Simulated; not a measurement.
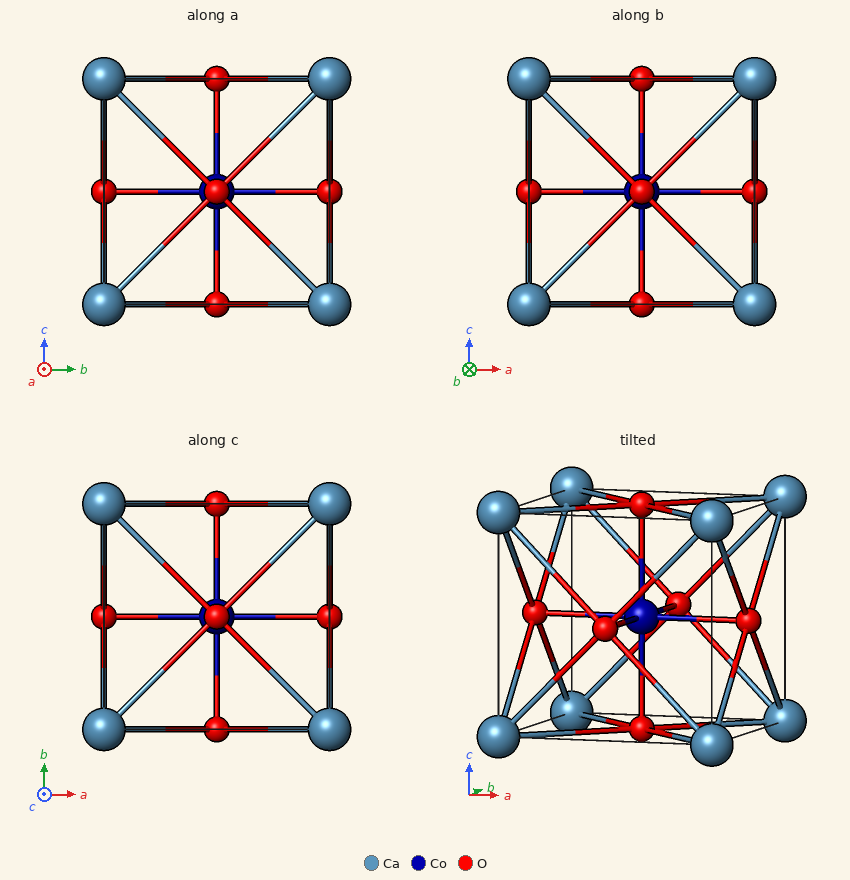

The figure gives a ball-and-stick picture of the atoms, viewed along the a axis, along the b axis, along the c axis and slightly off an axis. The lines enclose the conventional unit cell; boundary atoms appear with their images.

Lattice parameters: a = 3.8651 Å, b = 3.8651 Å, c = 3.8651 Å, α = 90.000°, β = 90.000°, γ = 90.000°.

Put the structure into a CIF with its space group and independent sites.

Answer.
```cif
data_structure
_symmetry_space_group_name_H-M 'P m -3 m'
_symmetry_Int_Tables_number 221
_cell_length_a 3.8651
_cell_length_b 3.8651
_cell_length_c 3.8651
_cell_angle_alpha 90.000
_cell_angle_beta 90.000
_cell_angle_gamma 90.000
_cell_volume 57.74
loop_
_atom_site_label
_atom_site_type_symbol
_atom_site_symmetry_multiplicity
_atom_site_Wyckoff_symbol
_atom_site_fract_x
_atom_site_fract_y
_atom_site_fract_z
_atom_site_occupancy
Ca1 Ca 1 a 0.0000 0.0000 0.0000 1
Co1 Co 1 b 0.5000 0.5000 0.5000 1
O1 O 3 c 0.0000 0.5000 0.5000 1
```

About the cell: it is a generated cell, made by putting these elements into a known structure type (the compound may or may not exist in this form), and it is unrelaxed. A calculation with the program used it as input.

At this level of theory the cell isn't at rest (stretched, at -11 GPa), so its distances can differ from those at equilibrium, the more so the softer the solid.

Time and hardware: the run behind this (5 atoms in its input) took 2.7 min (wall time) on 2 threads (processor not recorded). The program was a development build.
